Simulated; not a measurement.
System: rocksalt AlN, space group Fm-3m, 2 atoms in the primitive cell; at the first point, cubic a = 4.045 Å, relaxed at zero pressure beforehand. The cell is squeezed uniformly and kept in this structure, whether or not it stays the stable one. Method: PBEsol, all-electron LAPW, no spin polarisation, no spin-orbit coupling, 17×17×17 k mesh, Fermi-Dirac smearing of 0.1 eV.

### How will the gap change from 0 GPa to 495 GPa?

The gap first widens from 4.59 eV to 5.07 eV at 18 GPa, then narrows to 3.18 eV at 495 GPa.

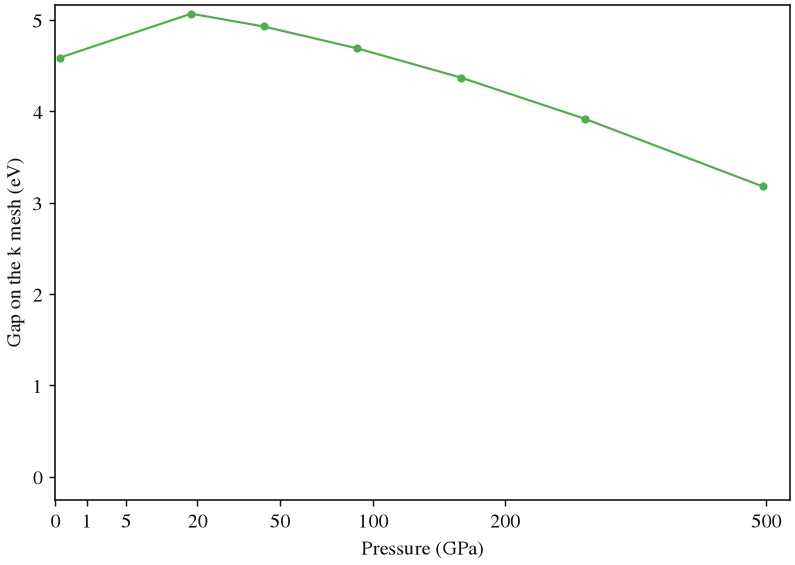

Smallest gap on the k mesh (the pressure axis goes as the square root).

```csv
pressure,gap (eV),V/V0
0 GPa,4.59,1.00
18 GPa,5.07,0.94
43 GPa,4.93,0.88
90 GPa,4.69,0.80
163 GPa,4.37,0.72
277 GPa,3.92,0.64
495 GPa,3.18,0.55
```

LDA, GGA and most meta-GGA functionals understate gaps. The usual form of AlN is wurtzite. A mesh with an odd division misses points of the zone boundary, where band edges can lie.

Cost: 7 timed runs behind this (inputs of 2 atoms) took 13 to 15 s of wall time each (median 14 s), on one thread of Intel Xeon Platinum 8488C (Sapphire Rapids). The hosts were shared with other jobs. The program was a development build.
